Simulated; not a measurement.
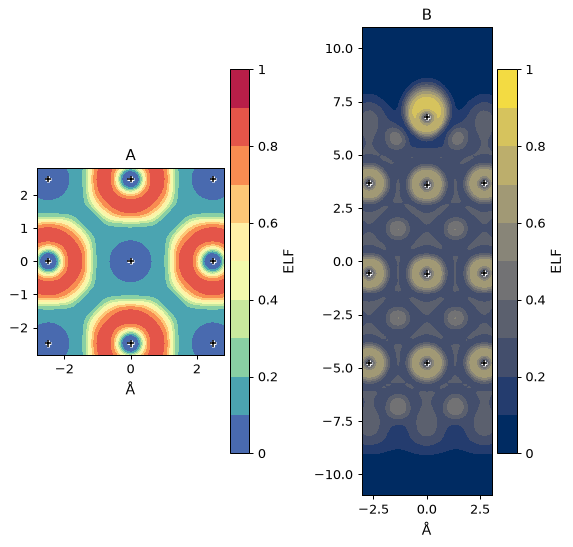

The electron localisation function of 2 systems, each on a plane through atoms (crosses mark nuclei in the plane).

Method: DFT LDA, scalar-relativistic, plane waves, PAW.

System 1: Ru$_{28}$O (slab), the (110) plane of the calculation cell, a cut from vacuum to vacuum. Computed without spin polarisation.

```
Ru O
1.0
     5.41200    0.00000    0.00000
     2.70600    4.68693    0.00000
     0.00000    0.00000   30.24600
Ru O
28 1
Cartesian
  0.0073 0.0042 8.9105
  1.3530 0.7812 10.9149
  8.1145 4.6849 13.0260
  1.3530 0.7812 15.1148
  8.1151 4.6852 17.2348
  1.3530 0.7812 19.2948
  8.0339 4.6384 21.4087
  1.3530 2.3350 8.9105
  2.7040 3.1258 10.9221
  6.7650 2.3475 13.0260
  2.7050 3.1252 15.1309
  6.7650 2.3469 17.2348
  2.6843 3.1371 19.3502
  6.7650 2.4406 21.4087
  2.6986 0.0042 8.9105
  4.0590 0.7789 10.9221
  5.4155 4.6849 13.0260
  4.0590 0.7800 15.1309
  5.4150 4.6852 17.2348
  4.0590 0.7561 19.3502
  5.4961 4.6384 21.4087
  4.0590 2.3435 8.9017
  5.4140 3.1258 10.9221
  4.0590 2.3435 13.0127
  5.4131 3.1252 15.1309
  4.0590 2.3435 17.2045
  5.4336 3.1371 19.3502
  4.0590 2.3435 21.3159
  1.3530 0.7812 22.4815
```

System 2: ZnS, the (100) plane of the conventional cell. Space group Fm-3m; a generated structure, not necessarily the stable one; changed on purpose from its base cell (volume × 0.94).

```
Zn S
1.0
     4.95671    0.00000    0.00000
     0.00000    4.95671    0.00000
     0.00000    0.00000    4.95671
Zn S
4 4
Direct
  0.00000 0.00000 0.00000
  0.50000 0.50000 0.00000
  0.50000 0.00000 0.50000
  0.00000 0.50000 0.50000
  0.50000 0.00000 0.00000
  0.00000 0.50000 0.00000
  0.00000 0.00000 0.50000
  0.50000 0.50000 0.50000
```

Question: Match each panel to its system.

Answer: Panel A is system 2, ZnS: the plane holds Zn and S. Zn–S (2.48 Å): the ELF peaks at about 0.85 in the valence shell of S, 0.8 Å from its nucleus, and is about 0.45 at the midpoint. Panel B is system 1, Ru$_{28}$O: the plane holds Ru and O.

Wall time of the runs: LDA single point (2 atoms), 6.5 s on one thread of Intel Xeon Platinum 8259CL (Skylake/Cascade Lake); LDA relaxation (29 atoms), 2.9 min on 8 threads of Intel Xeon 6975P-C (Granite Rapids). Launch command of the longer: `dft run input.yaml --threads 8 --pin off --max-ram 20480MiB --backend cpu --events-out ev --progress --plain --runs-dir out`. The times give a sense of scale, and aren't a controlled comparison. The hosts were shared, so the times are rough. The program was a development build.
